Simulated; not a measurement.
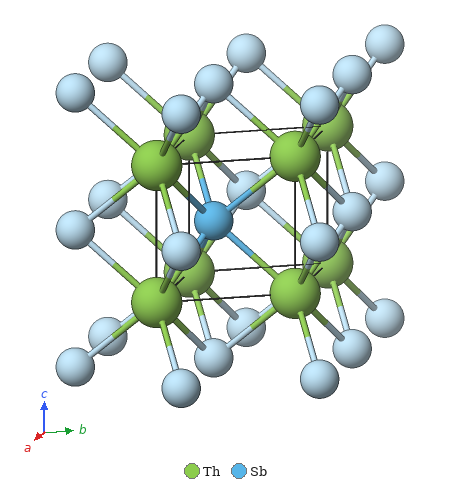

View slightly off an axis, drawn as a ball-and-stick model. Lines trace the edges of the conventional unit cell. Every bond is drawn to its end, so some atoms lie outside the box, in fainter colours. Cell: a = 4.27 Å, b = 4.27 Å, c = 4.14 Å, α = 90.00°, β = 90.00°, γ = 120.00°.

Its origin is a structure type filled with these elements by a generator (whether the compound takes this form wasn't checked). Earlier steps of the study may have refined or changed the cell and positions. It went into a calculation with the program.

> Caption:

Composition: ThSb. It is primitive hexagonal, space group P-6m2 (No. 187). Prototype: tungsten carbide (WC) type. Cell content 1 Th, 1 Sb; Z = 1. Each Th atom is coordinated by six Sb in a trigonal prismatic arrangement at about 3.2 Å. Around each Sb lie six Th in a trigonal prismatic arrangement at about 3.2 Å. The bonds build a three-dimensional framework.

The calculation used an electronic-structure code, DFT r2SCAN, scalar-relativistic, plane waves, PAW, with a 500 eV plane-wave basis, Brillouin-zone sampling on a 10×10×8 mesh, Gaussian smearing of 0.05 eV, no spin polarisation.

> Metal or not?

A metal: bands cross the Fermi level.

> List the Bader charges.

Th +1.50 e; Sb -1.50 e.

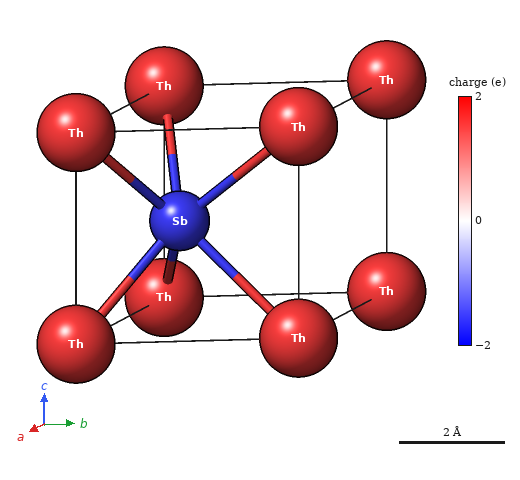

The atoms coloured by those charges. The run's cell of 2 atoms is drawn.

> Do the forces and the stress vanish for this geometry?

Yes. All forces vanish to within 0.01 eV/Å. The pressure is 0.0 GPa, close to zero.

Cost: a run of the r2SCAN single point behind this (2 atoms in its input) took 43 s (wall time) on 2 threads of Arm Neoverse V2, with a peak memory of 0.6 GiB. Launch command: `dft run input.yaml --threads 2 --pin off --max-ram 3072MiB --backend cpu --events-out ev --progress --plain --runs-dir out`. The host was shared, and the program was a development build.
